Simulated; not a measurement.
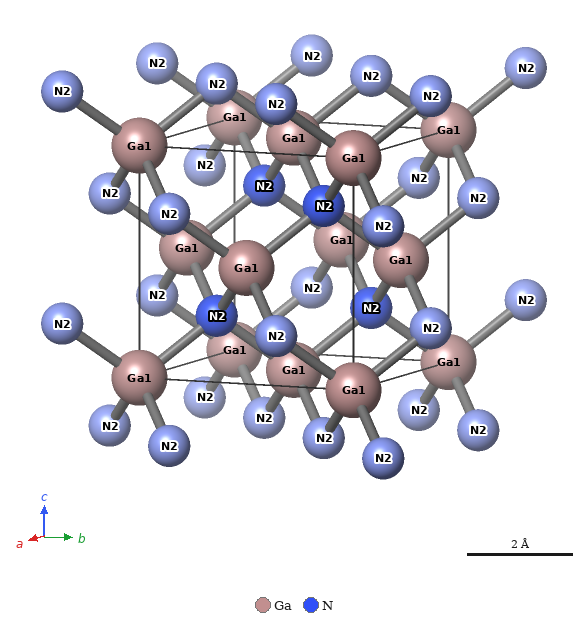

**Figure 1.** The structure (ball-and-stick view of the cell 4 times as large as that of the calculation, set on its symmetry axes, seen slightly off an axis; neighbours outside the cell are drawn fainter; atoms are numbered from 1 in the order of the input). Near neighbours in the crystal (not all of them lie inside the picture): Ga has 4 N at 1.95 Å; N has 4 Ga at 1.95 Å.

**GaN: one change and its effect**

System: GaN (2 atoms in the cell).
Method of the first run: DFT, r2SCAN, plane waves, PAW, no spin polarisation.

The structure was built on a prototype by a generator. The geometry comes from this level: r2SCAN. Text and figures count atoms from 1; the logs count them from 0 in places.

The input, the first run:
```yaml
crystal:
  lattice:
    - [0.0, 2.2489526566, 2.2489526566]
    - [2.2489526566, 0.0, 2.2489526566]
    - [2.2489526566, 2.2489526566, 0.0]
  atoms:
    - { symbol: Ga, position: [0.0, 0.0, 0.0] }
    - { symbol: "N", position: [0.25, 0.25, 0.25] }
kpoints:
  mp_grid: { grid: [10, 10, 10] }
  band_path:
    path:
      - [0.0, 0.0, 0.0]
      - [-0.5, -0.5, 0.0]
      - [-0.375, -0.375, 0.25]
      - [-0.375, 0.0, 0.375]
      - [0.0, 0.0, 0.5]
      - [-0.5, -0.25, 0.25]
    npoints: 1
hamiltonian:
  xc: r2scan
scf:
  occupations: { method: fixed }
  n_extra_bands: 4
output:
  forces: true
  stress: true
  eigenvalues: true
  write_density: true
  write_potential: true
  elf: true
  volumetric_format: npy
```

Launched with:
```bash
dft run input.yaml --threads 4 --pin off --max-ram 7372MiB --backend cpu --events-out ev --progress --plain --runs-dir out
```

Hardware: 4 threads of Arm Neoverse V1, 24 GiB of memory available, shared host.

Output, shortened to warnings, some set-up lines, iterations and results (the first run):
```
Basis set: ecut = 500 eV, 561 PW (Γ), exchange–correlation on 96×96×96 points (64 copies of the dense FFT grid, shifted against one another)
Symmetry: 24 space group operations
k-points: 47 of 1000 (time reversal used)
Initial density: superposition of atomic densities (neutral atoms: chi_scale 0, normalization atom), corrected by the library's trained network
[...]
SCF iter   1: F=—  HF=-4176.341329 eV  |F-HF|=—  |Δ(HF+E_count)|=         —  Δρ=1.24e-2  dr2=1.34e-2  dr2_τ=9.53e-2  ethr=1.77e-3  ⟨swp⟩=4.2  Hψ=2800  notcnv=0  defer=57
SCF iter   2: F=—  HF=-4176.372933 eV  |F-HF|=—  |Δ(HF+E_count)|=   3.16e-2  Δρ=4.55e-3  dr2=2.94e-3  dr2_τ=1.07e-4  ethr=7.45e-5  ⟨swp⟩=2.3  Hψ=1518  notcnv=0  defer=92
SCF iter   3: F=—  HF=-4176.373016 eV  |F-HF|=—  |Δ(HF+E_count)|=   8.32e-5  Δρ=3.16e-3  dr2=7.37e-4  dr2_τ=6.22e-5  ethr=1.63e-5  ⟨swp⟩=2.1  Hψ=1086  notcnv=0  defer=92
SCF iter   4: F=—  HF=-4176.373112 eV  |F-HF|=—  |Δ(HF+E_count)|=   9.65e-5  Δρ=7.54e-4  dr2=1.00e-4  dr2_τ=3.09e-5  ethr=4.09e-6  ⟨swp⟩=3.0  Hψ=1126  notcnv=0  defer=92
SCF iter   5: F=—  HF=-4176.373103 eV  |F-HF|=—  |Δ(HF+E_count)|=   8.78e-6  Δρ=1.43e-4  dr2=4.47e-6  dr2_τ=2.47e-7  ethr=5.56e-7  ⟨swp⟩=2.1  Hψ=829  notcnv=0  defer=13
SCF iter   6: F=—  HF=-4176.373102 eV  |F-HF|=—  |Δ(HF+E_count)|=   1.09e-6  Δρ=9.92e-5  dr2=2.16e-6  dr2_τ=1.21e-7  ethr=2.48e-8  ⟨swp⟩=2.0  Hψ=902  notcnv=0
SCF iter   7: F=—  HF=-4176.373102 eV  |F-HF|=—  |Δ(HF+E_count)|=   2.93e-7  Δρ=4.80e-5  dr2=5.11e-7  dr2_τ=5.39e-9  ethr=1.20e-8  ⟨swp⟩=1.0  Hψ=611  notcnv=0
SCF iter   8: F=-4176.373102 eV  HF=-4176.373102 eV  |F-HF|=1.42e-8  |Δ(HF+E_count)|=   9.27e-8  Δρ=9.93e-6  dr2=2.29e-8  dr2_τ=1.76e-10  ethr=5.56e-10  ⟨swp⟩=6.7  Hψ=3974  …
SCF 1 converged in 8 iterations: F = -4176.373102 eV  dr2 = 2.29e-8
NSCF: frozen V_eff on 6 k-points
SCF converged after 8 iterations
Free energy (F): -4176.373102 eV
Harris-Foulkes:  -4176.373102 eV  (|F-HF|=1.42e-8)
Internal energy: -4176.373102 eV  (E = F + TS)
E sigma→0 (E₀):  -4176.373102 eV
Fermi energy:    9.466229 eV
--- Per-component energies (eV) ---
  E_band       = -15.033419
  E_kinetic    = 247.082138
  E_local      = -1948.489289  (includes V_loc(G=0)·N_el)
  E_nonlocal   = 476.371938
  E_hartree    = 898.977777
  E_xc         = -121.774557
  E_vxc        = -143.643739  (∫ρ·V_xc dr)
  E_paw        = -2137.213305  (= ΣΔE_a)
  E_vpaw       = -452.159932  (= ΣTr[D̂ρ^β])
  E_aug_tail   = -0.000022  (compensation charges beyond the density's cutoff)
  E_vtau       = 7.851680  (kinetic-family band-sum trace: ∫τ·v_τ [+ j·A + Jᵃ·Aᵃ] dr)
  E_ewald      = -1590.645149
  E_core_change = -0.682634  (= ΣΔE_core)
  E_smearing   = -0.000000  (= −TS)
  E_closure    = 0.000000  (closes the sum)
  Σ components = -4176.373102   (vs F -4176.373102, Δ=0.00e0)
--- Forces (eV/Å), atoms counted from 1 ---
  atom   1  Ga     0.00000000    -0.00000000     0.00000000
  atom   2  N     -0.00000000    -0.00000000    -0.00000000
  max |Σ_I F_I| component: 2.89e-17 eV/Å
--- Stress (GPa, compression-positive) ---
       -0.002855      -0.000000      -0.000000
        0.000000      -0.002855       0.000000
       -0.000000       0.000000      -0.002855
  P = ⅓ Tr σ = -0.0029 GPa (-0.029 kbar)
```

The second run used a changed input.

The two runs side by side:

| quantity | the first run | the second run |
| --- | --- | --- |
| outcome | converged | converged |
| free energy per atom (eV) | −2088.1866 | −2041.0361 |
| gap on the mesh (eV) | 2.17 | 1.77 |
| pressure (GPa) | 0.00 | −5.42 |
| largest force (eV/Å) | 0.000 | 0.000 |
| SCF iterations | 8 | 6 |
| irreducible k-points | 47 | 47 |
| plane waves at Γ | 561 | 459 |
| wall time (shared host) | 1.8 s | 1.3 s |

What was changed in the input?

The change (lines with − go, lines with + come):
```diff
-  xc: r2scan
+  xc: lda
```

The total energies belong to different methods, so their difference says nothing on which is more stable or more accurate. The gap on the mesh goes from 2.17 to 1.77 eV. The pressure goes from 0.00 to −5.42 GPa. The functional changes from r2SCAN to LDA. The SCF takes 6 iterations against 8. The default cutoff goes from 500 to 420 eV with the change. The plane waves at Γ go from 561 to 459.

Output, shortened to warnings, some set-up lines, iterations and results (the second run):
```
Basis set: ecut = 420 eV, 459 PW (Γ)
Symmetry: 24 space group operations
k-points: 47 of 1000 (time reversal used)
Initial density: superposition of atomic densities (neutral atoms: chi_scale 0, normalization atom), corrected by the library's trained network
[...]
SCF iter   1: F=—  HF=-4082.083553 eV  |F-HF|=—  |Δ(HF+E_count)|=         —  Δρ=1.32e-2  dr2=3.81e-2  ethr=1.77e-3  ⟨swp⟩=4.3  Hψ=2807  notcnv=0  defer=70
SCF iter   2: F=—  HF=-4082.074546 eV  |F-HF|=—  |Δ(HF+E_count)|=   9.01e-3  Δρ=6.67e-3  dr2=7.19e-3  ethr=2.12e-4  ⟨swp⟩=2.3  Hψ=1247  notcnv=0  defer=92
SCF iter   3: F=—  HF=-4082.072375 eV  |F-HF|=—  |Δ(HF+E_count)|=   2.17e-3  Δρ=1.70e-3  dr2=2.68e-4  ethr=3.99e-5  ⟨swp⟩=2.0  Hψ=834  notcnv=0  defer=92
SCF iter   4: F=—  HF=-4082.072271 eV  |F-HF|=—  |Δ(HF+E_count)|=   1.04e-4  Δρ=5.94e-4  dr2=2.54e-5  ethr=1.49e-6  ⟨swp⟩=2.9  Hψ=1095  notcnv=0  defer=91
SCF iter   5: F=—  HF=-4082.072258 eV  |F-HF|=—  |Δ(HF+E_count)|=   1.27e-5  Δρ=3.54e-5  dr2=1.44e-7  ethr=1.41e-7  ⟨swp⟩=2.1  Hψ=1003  notcnv=0
SCF iter   6: F=-4082.072258 eV  HF=-4082.072258 eV  |F-HF|=2.85e-9  |Δ(HF+E_count)|=  7.11e-10  Δρ=7.77e-6  dr2=6.76e-9  ethr=5.56e-10  ⟨swp⟩=8.8  Hψ=4036  notcnv=0
SCF 1 converged in 6 iterations: F = -4082.072258 eV  dr2 = 6.76e-9
NSCF: frozen V_eff on 6 k-points
SCF converged after 6 iterations
Free energy (F): -4082.072258 eV
Harris-Foulkes:  -4082.072258 eV  (|F-HF|=2.85e-9)
Internal energy: -4082.072258 eV  (E = F + TS)
E sigma→0 (E₀):  -4082.072258 eV
Fermi energy:    9.372253 eV
--- Per-component energies (eV) ---
  E_band       = -11.655090
  E_kinetic    = 246.745884
  E_local      = -1948.519228  (includes V_loc(G=0)·N_el)
  E_nonlocal   = 477.505798
  E_hartree    = 893.804389
  E_xc         = -127.771391
  E_vxc        = -134.118186  (∫ρ·V_xc dr)
  E_paw        = -2035.001195  (= ΣΔE_a)
  E_vpaw       = -440.877782  (= ΣTr[D̂ρ^β])
  E_aug_tail   = 0.000109  (compensation charges beyond the density's cutoff)
  E_ewald      = -1590.645149
  E_core_change = 1.808524  (= ΣΔE_core)
  E_smearing   = -0.000000  (= −TS)
  E_closure    = 0.000000  (closes the sum)
  Σ components = -4082.072258   (vs F -4082.072258, Δ=0.00e0)
--- Forces (eV/Å), atoms counted from 1 ---
  atom   1  Ga     0.00000000    -0.00000000    -0.00000000
  atom   2  N     -0.00000000     0.00000000    -0.00000000
  max |Σ_I F_I| component: 2.31e-17 eV/Å
--- Stress (GPa, compression-positive) ---
       -5.417061      -0.000000      -0.000000
        0.000000      -5.417061       0.000000
       -0.000000       0.000000      -5.417061
  P = ⅓ Tr σ = -5.4171 GPa (-54.171 kbar)
```

For the second run: The cell is under a tension of 5.4 GPa at this level, so it is not at its volume of zero pressure.
